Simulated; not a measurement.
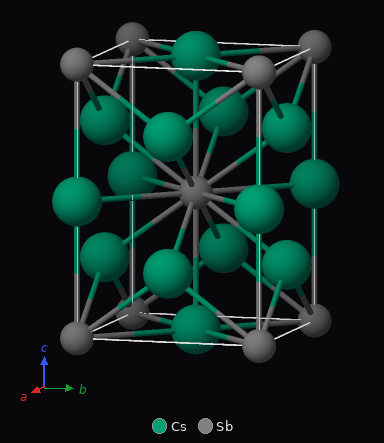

This ball-and-stick model is shown slightly off an axis. Thin lines show the conventional unit cell, with boundary atoms drawn in all their periodic places.

Cs3Sb, space group I4/mmm (No. 139), a = 6.516 Å, b = 6.516 Å, c = 9.465 Å, α = 90.00°, β = 90.00°, γ = 90.00°. The cell started as a structure type filled with these elements by a generator (whether the compound takes this form wasn't checked). The cell was then strained or its atoms displaced on purpose. It went into a calculation with the program.

This one geometry was computed with an electronic-structure code (DFT, plane waves, PAW) at three levels of theory: PBE, HSE06 and r2SCAN. It was relaxed with r2SCAN and then strained.

### How does the band gap change with the level of theory?

PBE: a gap of 0.64 eV, indirect; r2SCAN: a gap of 1.15 eV, indirect; HSE06: a gap of 1.19 eV, indirect.

### Collect the results in a table.

| level | cutoff (eV) | k-mesh of the run's cell | gap (eV) | pressure (GPa) |
| --- | --- | --- | --- | --- |
| PBE | 420 | 6×6×6 | 0.64 | 0.1 |
| HSE06 | 420 | 4×4×4 | 1.19 | -0.1 |
| r2SCAN | 500 | 6×6×6 | 1.15 | -0.3 |

Gaps are taken on the k-mesh or band path of each run.

Wall time of the runs with 4 atoms in the input: PBE single point, 3.7 s; r2SCAN single point, 7.1 s; HSE06 single point, 2 min. They ran on 4 threads (processor not recorded). The times give a sense of scale, and aren't a controlled comparison. The program was a development build.
